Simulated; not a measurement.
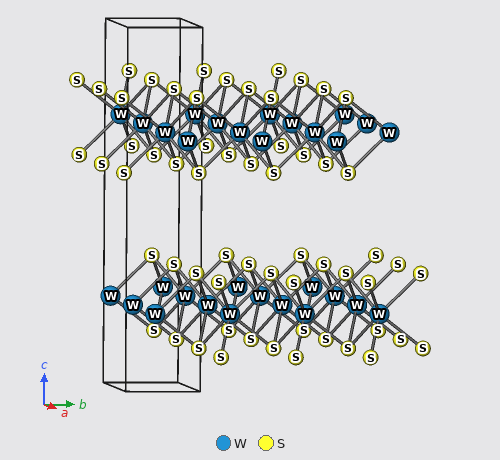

The compound is WS2 (space group P-1, No. 2), taken as the input geometry of an electronic-structure calculation (not necessarily at equilibrium); the starting structure was generated, so it need not be a known form of this composition.

Bonds are taken as S–W below 2.7 Å; no other contact counts. Atoms with one bond or none are removed and atoms with two bonds are replaced by edges, until no such atom is left.

> What kind of net remains, and which atoms are its nodes?

A binodal (3,6)-connected, two-periodic (layers) net: S is a 3-connected node; W is a 6-connected node, in the ratio 2:1.

> Does the net have a name?

It is the net of the trigonal-prismatic layers of 2H-MoS2.

> How do the layers lie?

The layers lie parallel to (001).

> Give the first eight terms of the coordination sequence (nodes one, two, three … edges away).

S: 3, 13, 9, 24, 15, 36, 21, 48; W: 6, 6, 18, 12, 30, 18, 42, 24.

The simplified net, drawn on the atoms' positions. Nodes are coloured by element. One layer is drawn. Edges to nodes outside the piece are drawn as stubs.

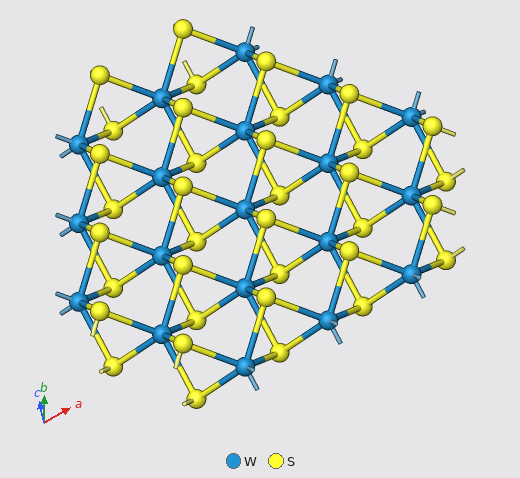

Timing: the PBE single point behind this (6 atoms in its input) took 3 min of wall time on one thread of Arm Neoverse V1, with a peak memory of 1.1 GiB. Command: `dft run input.yaml --threads 1 --pin off --max-ram 2048MiB --backend cpu --events-out ev --progress --plain --runs-dir out`. The host was shared, so the time is rough. The program was a development build.
